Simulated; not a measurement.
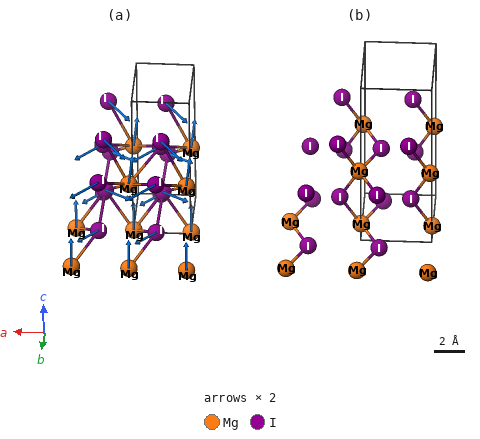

The structure of a crystal of MgI2 (a generated structure, set up in P1) (coarse preliminary run) before (left) and after (right) a relaxation, at one scale. The blue arrows give the displacements (the part carried along by the change of the cell is left out), magnified 2 times.

The picture is a ball-and-stick view of the cell of the calculation, repeated 2 × 2 × 1 with one cell outlined, seen from a free direction.

Computed with an electronic-structure code, DFT PBE, scalar-relativistic, plane waves, PAW. Set-up: plane-wave cutoff 420 eV; k-point mesh 6 × 4 × 2; occupations gaussian; smearing width 0.2 eV; no spin polarisation; cell and atoms relaxed; force threshold 0.025 eV/Å; at most 60 steps.

Describe what moved and what it gained.

Answer. The run was cut off at its time limit before it had confirmed the relaxation, so the last structure need not be the relaxed one. After 11 geometry steps the energy has fallen by 6.256 eV per cell of the calculation. Largest force component: 0.92 eV/Å at the start, 0.0025 eV/Å at the end. The pressure goes from 1.15 to 0.05 GPa. An I atom moves most relative to the cell: 1.21 Å along [3 −1 −1]. By element the largest moves are I 1.21 Å, Mg 0.98 Å. The volume changes by +4.4 %, with a 3.872 → 4.769 Å (+23.2 %), b 5.635 → 4.834 Å (−14.2 %), c 9.768 → 10.597 Å (+8.5 %), α 90.8° → 114.4°, β 89.3° → 89.4°, γ 91.1° → 90.5°. Some distances before and after: I–I 2.910 → 3.927 Å, I–Mg 3.756 → 2.769 Å, I–Mg 3.690 → 2.769 Å, I–Mg 3.584 → 2.769 Å. The space group stays P1 (No. 1).

Run time: the PBE cell relaxation behind this (6 atoms in its input) was stopped at its time limit after 6.4 min of wall time on one thread of Arm Neoverse V1, with a peak memory of 0.52 GiB. Command: `dft run input.yaml --threads 1 --pin off --max-ram 2048MiB --backend cpu --events-out ev --progress --plain --runs-dir out`. The host was shared, so the time is rough. The program was a development build.
